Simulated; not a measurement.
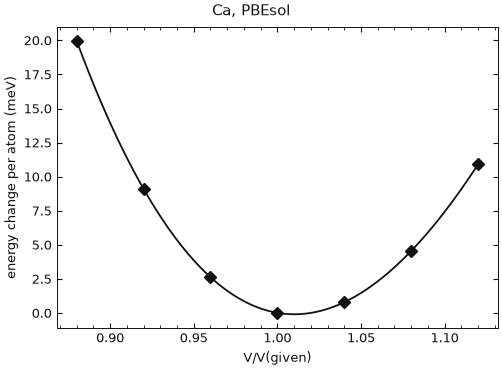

The figure shows the energy change per atom against V/V(given) for Ca, space group Fd-3m (No. 227).

Structure:
```
CELL_PARAMETERS angstrom
0.00000 4.20485 4.20485
4.20485 0.00000 4.20485
4.20485 4.20485 0.00000
ATOMIC_POSITIONS crystal
Ca 0.12500 0.12500 0.12500
Ca 0.87500 0.87500 0.87500
```

How it was computed, with an electronic-structure code: plane-wave DFT, scalar-relativistic PAW made under PBE with cores redone for the functional, no dispersion; the given relaxed cell is scaled uniformly, energy at zero smearing counts from the unscaled cell, pressure at the given Fermi-Dirac smearing is positive in compression. Level: PBEsol, no spin polarisation.

```json
{"setting": "wave cutoff", "value": "420 eV"}
{"setting": "smearing width", "value": "0.1 eV"}
{"setting": "k mesh", "value": "8×8×8"}
```

V(given) is 74.34 Å³/atom.

This calculation gives: equilibrium volume 75.10 Å³/atom and bulk modulus 4.46 GPa.

Now the level changes from PBEsol to RPBE, each curve being scaled from that level's own relaxed cell. The second calculation uses k mesh 7×7×7. What happens?

The equilibrium volume rises from 75.10 to 86.10 Å³/atom (+15 %) and the bulk modulus falls from 4.46 to 3.65 GPa (−18 %).

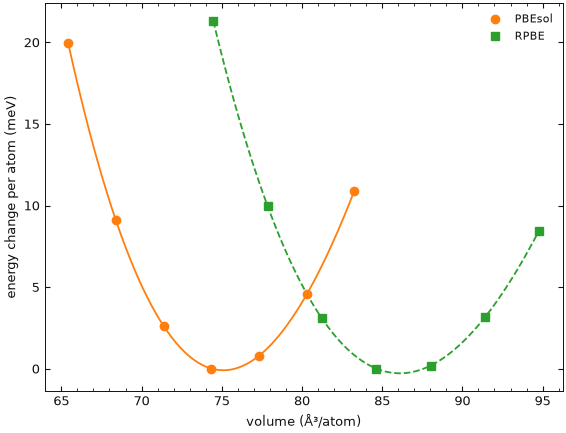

The two results together.

V0 and the bulk modulus come from third-order Birch–Murnaghan fits.

Wall-clock times with 2 atoms in the input: RPBE equation of state (7 runs), 1.3 to 1.9 s each on 2 threads (processor not recorded); PBEsol equation of state (7 runs), 1.5 to 3.6 s each on 2 threads of Arm Neoverse V1. This isn't a like-for-like benchmark. Some hosts were shared, so the times are rough. The program was a development build.
